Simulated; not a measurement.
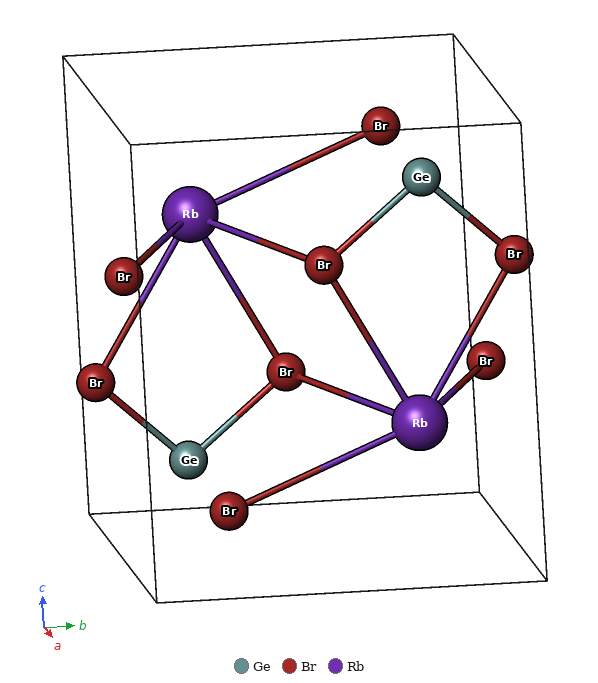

The crystal in a ball-and-stick representation, seen slightly off an axis. The conventional unit cell is outlined; an atom on or near a face, edge or corner is repeated at each equivalent position. Cell: a = 5.98 Å, b = 7.16 Å, c = 8.24 Å, α = 90.00°, β = 106.34°, γ = 90.00°.

Shown is a generated cell, made by putting these elements into a known structure type (the compound may or may not exist in this form), as it stood before any relaxation. It went into a calculation with the program.

Q: In words:

A: Formula: RbGeBr3. Symmetry: P2_1/m (No. 11), primitive monoclinic lattice. It has 10 atoms to the cell (2 Rb, 2 Ge, 6 Br). Each Ge has three Br in a trigonal pyramidal arrangement at about 2.4 Å. Br is linked to three Rb and one Ge (about 3.5 to 3.8 Å to Rb, 2.4 Å to Ge). The Rb atoms are each bonded to nine Br at about 3.5 to 3.8 Å. With all bonds counted the structure is a three-dimensional framework. Leaving out the bonds to Rb, what remains is separate GeBr3 groups.

Results below were computed with DFT, PAW plane waves, r2SCAN; the settings were plane waves up to 500 eV, k-points about 0.22 Å⁻¹ apart, Fermi-Dirac smearing of 0.031 eV, no spin polarisation.

Q: How large a gap does the method give, if there is one?

A: An insulator at this level, with a gap of 3.77 eV on the k-mesh.

Q: How charged are the atoms, by the Bader scheme?

A: Rb +0.86 e; Ge +0.93 e; Br -0.60 e.

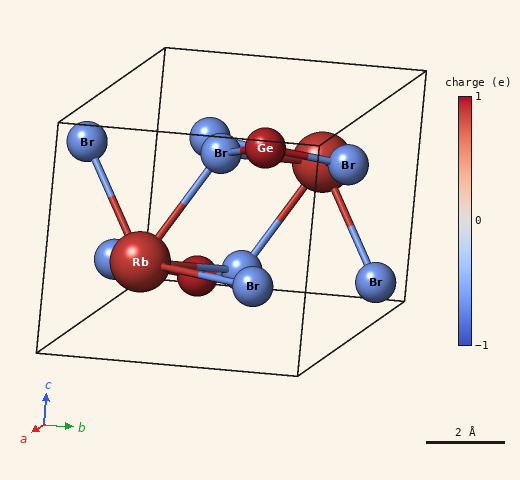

The atoms coloured by those charges. The run's cell of 10 atoms is drawn, so axes and origin can differ from the first picture.

Q: Is this an equilibrium geometry for the method given?

A: No. The largest force is 1.29 eV/Å, on Ge. The pressure is 2.8 GPa, so the cell would expand.

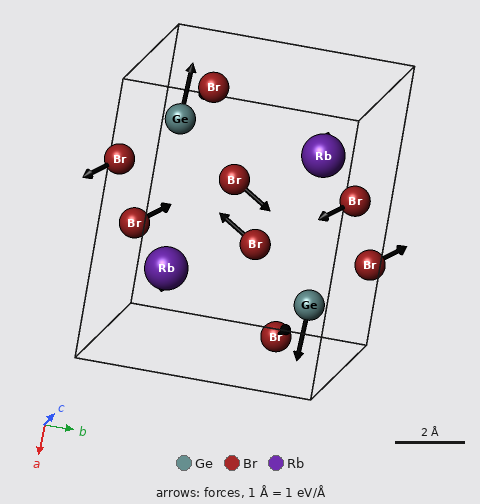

The forces as arrows. The run's cell of 10 atoms is drawn, so axes and origin can differ from the first picture.

Run time: the run behind this (10 atoms in its input) took 4.5 min (wall time) on one thread (processor not recorded). The program was a development build.
